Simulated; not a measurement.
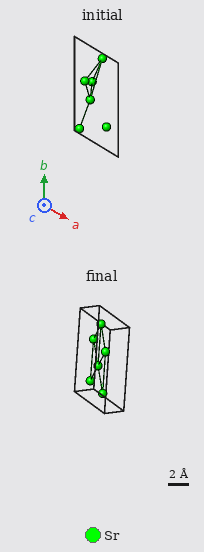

The structure of a crystal of Sr (built on the random type) (coarse preliminary run) before (top) and after (bottom) a relaxation, at one scale.

The picture is a ball-and-stick view of the cell of the calculation, seen along the c axis.

Case: random cell without symmetry.

Theory: DFT PBE, scalar-relativistic, plane waves, PAW.

Input file:
```yaml
crystal:
  lattice:
    - [5.8269417441, 0.0, 0.0]
    - [-4.6095187776, 8.3095452386, 0.0]
    - [-4.8168586795, -2.0174563583, 9.0849938971]
  atoms:
    - { symbol: Sr, position: [0.6357066696, 0.9449254915, 0.4205123635] }
    - { symbol: Sr, position: [0.4026477659, 0.6325853206, 0.0851908704] }
    - { symbol: Sr, position: [0.3585307603, 0.4289840325, 0.495494399] }
    - { symbol: Sr, position: [0.2359608192, 0.5938188102, 0.7124214465] }
    - { symbol: Sr, position: [0.1149478397, 0.053473074, 0.7879941588] }
    - { symbol: Sr, position: [0.7300967691, 0.2449235165, 0.257319374] }
basis:
  ecutwfc: 420
kpoints:
  mp_grid: { grid: [4, 2, 2] }
hamiltonian:
  xc: pbe
scf:
  occupations: { method: gaussian, width: 0.1 }
  lower_state_search: "off"
output:
  forces: true
  stress: true
  eigenvalues: true
relax:
  adjacent_minimum: "off"
  f_tol: 0.04
  max_steps: 70
  cell: { stress_tol: 0.4 }
```

**Summarise the run.**

The energy falls by 5.630 eV per cell of the calculation in 14 accepted moves (15 points after the start). Largest force component: 2.2 eV/Å at the start, 0.038 eV/Å at the end. The pressure goes from 0.39 to 0.01 GPa. The SCF was repeated once at an unchanged geometry on a basis and grid sized afresh for the cell, which shifted the energy by 0.6 meV per cell of the calculation at most. The largest move relative to the cell is that of Sr6, 1.61 Å roughly along [−2 0 −1]. Cell: a 5.827 → 4.301 Å (−26.2 %), b 9.502 → 8.475 Å (−10.8 %), c 10.479 → 11.387 Å (+8.7 %), α 86.9° → 82.9°, β 117.4° → 112.0°, γ 119.0° → 120.6°. Volume −24.9 %. Some distances before and after: Sr5–Sr6 7.608 → 4.180 Å, Sr1–Sr3 7.042 → 4.238 Å, Sr4–Sr6 6.631 → 4.398 Å, Sr2–Sr6 6.449 → 4.226 Å. Bond angles that change, for instance: Sr1–Sr5–Sr6 173.5° → 117.0°, Sr3–Sr4–Sr3 105.7° → 61.3°, Sr2–Sr4–Sr3 137.9° → 178.7°. The space group, which depends on the tolerance, stays P1 (No. 1).

The PBE cell relaxation behind this (6 atoms in its input) needed 34 s (wall time) on 4 threads (processor not recorded). The program was a development build.
